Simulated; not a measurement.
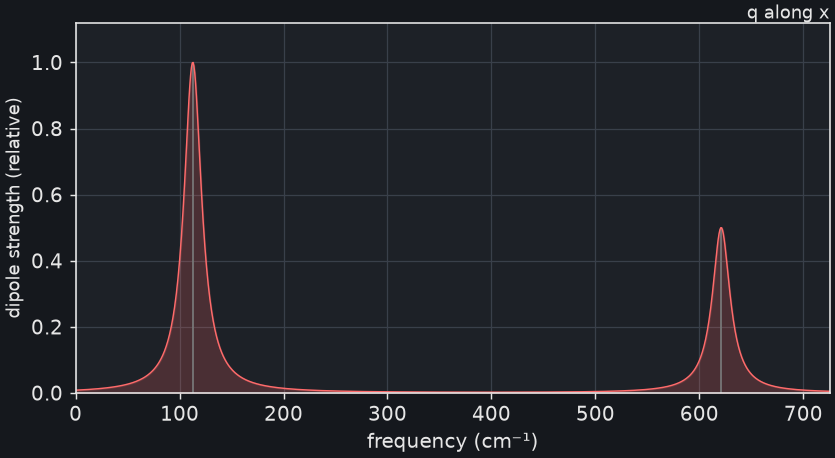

**Figure.** Polar optical modes, transverse and longitudinal, approaching the zone centre along x for LiF, space group Pm-3m (No. 221) (cell built by us, not taken from a database). Lines are broadened by Lorentzians of 21 cm⁻¹ full width; the spectrum is scaled to its strongest line.

The transverse (TO, twofold) lines lie at 112.7 and the longitudinal (LO) ones at 621.0 cm⁻¹, the same along x, y and z by the cubic symmetry.

Method: optical phonons of an insulator on the approach to the zone centre along x, y and z with the field of polar modes, imaginary frequencies are negative; plane waves with PAW datasets. Level: r2SCAN with D3(BJ), no spin polarisation.

wave cutoff 500 eV; k mesh 10×10×10; occupations fixed; pressure 4.7 GPa.

The given structure:
```cif
data_structure
_symmetry_space_group_name_H-M 'P 1'
_symmetry_Int_Tables_number 1
_cell_length_a 2.4550
_cell_length_b 2.4550
_cell_length_c 2.4550
_cell_angle_alpha 90.000
_cell_angle_beta 90.000
_cell_angle_gamma 90.000
_cell_volume 14.80
loop_
_atom_site_label
_atom_site_type_symbol
_atom_site_fract_x
_atom_site_fract_y
_atom_site_fract_z
_atom_site_occupancy
Li1 Li 0.00000 0.00000 0.00000 1
F1 F 0.50000 0.50000 0.50000 1
```

Limits of the calculation: dispersion damping borrowed.

Run time: the r2SCAN+D3(BJ) phonon run behind this took 70 s (wall time) on one thread of Intel Xeon at 2.5 GHz (Skylake/Cascade Lake), with a peak memory of 1.5 GiB. Launch command: `dft run input.yaml --threads 1 --pin off --max-ram 2560MiB --backend cpu --events-out ev --progress --plain --runs-dir out`. The host was shared, so the time is rough. The program was a development build.
